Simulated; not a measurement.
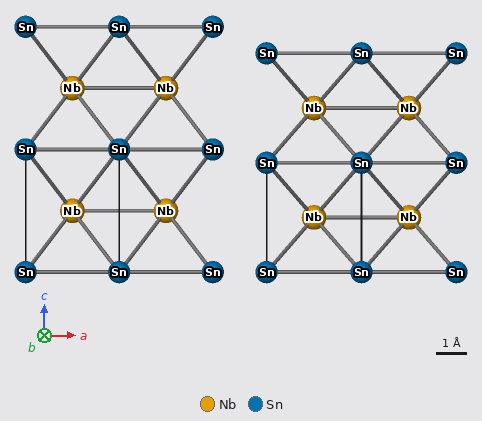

Two geometries of solid NbSn (built on the CuAu (L1_0)_123 type) (coarse preliminary run), drawn at one scale. One is the start of a relaxation, the other its converged end. Style: ball-and-stick. Shown: the cell of the calculation, repeated 2 × 1 × 2 with one cell outlined, along the b axis.

Theory: DFT PBE, scalar-relativistic, plane waves, PAW. (plane-wave cutoff 420 eV; k-point mesh 6 × 6 × 4; occupations gaussian; smearing width 0.1 eV; no spin polarisation; cell and atoms relaxed; force threshold 0.04 eV/Å; at most 70 steps)

> Which of the two is the end point?

The right one is the relaxed one. Case: CuAu (L1_0) type (P4/mmm, No. 123). No atom moves by more than 0.005 Å relative to the cell. The drawn cell changes as follows: a = b 3.214 → 3.259 Å (+1.4 %), c 4.213 → 3.757 Å (−10.8 %); the volume changes by −8.3 %. Near-neighbour distances that change, for instance: Nb–Sn 3.099 → 2.973 Å, Sn–Sn 3.214 → 3.259 Å, Nb–Nb 3.214 → 3.259 Å. The space group stays P4/mmm (No. 123). Over 4 accepted moves (5 points after the start) the energy falls by 0.151 eV per cell of the calculation. All forces vanish by symmetry, so only the cell relaxes. Pressure: −8.08 GPa at the start and 0.07 GPa at the end. The SCF was repeated once at an unchanged geometry on a basis and grid sized afresh for the cell, which shifted the energy by 0.6 meV per cell of the calculation at most.

Limits of the set-up: the k-point mesh may be coarse for a cell with partly filled bands.

Cost: the PBE cell relaxation behind this (2 atoms in its input) needed 8.5 s (wall time) on one thread of Intel Xeon Platinum 8375C (Ice Lake), with a peak memory of 0.39 GiB. Launch command: `dft run input.yaml --threads 1 --pin off --max-ram 2560MiB --backend cpu --events-out ev --progress --plain --runs-dir out`. The host was shared, and the program was a development build.
